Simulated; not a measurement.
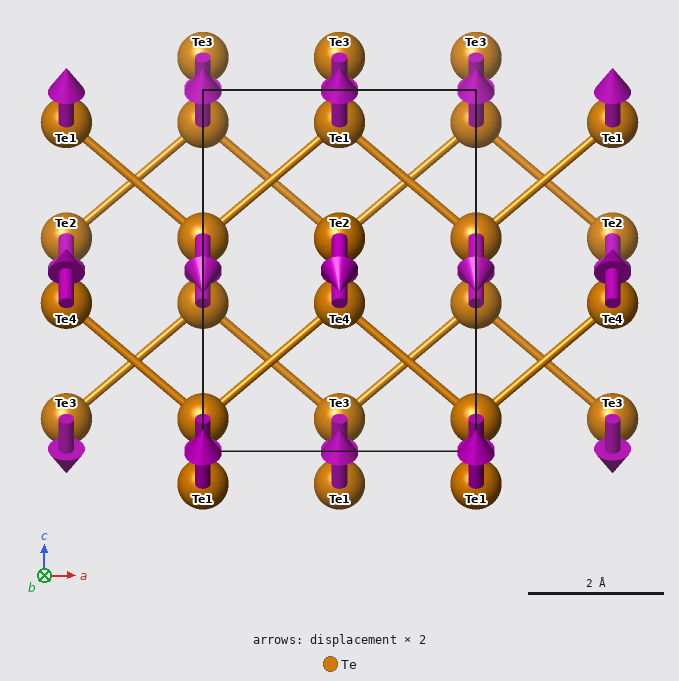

A relaxation of a crystal of Te (built on the black phosphorus_64 type) (coarse preliminary run). The starting structure is drawn; purple arrows show the displacements (the part carried along by the change of the cell is left out), 2 times their true length.

Style: ball-and-stick. Shown: the conventional cell (2 times the calculation's cell), along the b axis. Lengths and directions refer to the drawn axes.

Case: black phosphorus type (Cmce, No. 64).

Method: DFT PBEsol, scalar-relativistic, plane waves, PAW. Set-up: plane-wave cutoff 420 eV; k-point mesh 4 × 4 × 4; occupations gaussian; smearing width 0.1 eV; no spin polarisation; cell and atoms relaxed; force threshold 0.04 eV/Å; at most 70 steps.

Question: What happened in the run?

Answer: The largest moves relative to the cell, 0.52 Å, are those of Te1, Te2, Te3 and Te4. Te2 goes along [0 −1 −3]. The volume changes by −14.7 %, with a 4.051 → 4.370 Å (+7.9 %), b 12.851 → 12.061 Å (−6.1 %), c 5.361 → 4.516 Å (−15.8 %). Among the contacts that change: Te1–Te2 4.170 → 3.144 Å, Te1–Te2 (another image) 2.654 → 3.140 Å, Te1–Te3 2.697 → 3.026 Å. New bonds form: Te1–Te2 (4.17 → 3.14 Å), Te3–Te4 (4.17 → 3.14 Å). Bond angles that change, for instance: Te2–Te1–Te3 103.4° → 90.0°, Te2–Te1–Te2 99.5° → 88.2°. The space group (tolerance 0.01 Å) goes from Cmce (No. 64) to Fmmm (No. 69). After 9 accepted moves (10 points after the start) the energy has fallen by 874 meV per atom. Largest force component: 2.7 eV/Å at the start, 0.025 eV/Å at the end. The pressure goes from 13.22 to −0.10 GPa. The SCF was repeated once at an unchanged geometry on a basis and grid sized afresh for the cell, which shifted the energy by 0.5 meV per atom at most.

The PBEsol cell relaxation behind this (4 atoms in its input) took 29 s of wall time on one thread (processor not recorded). The program was a development build.
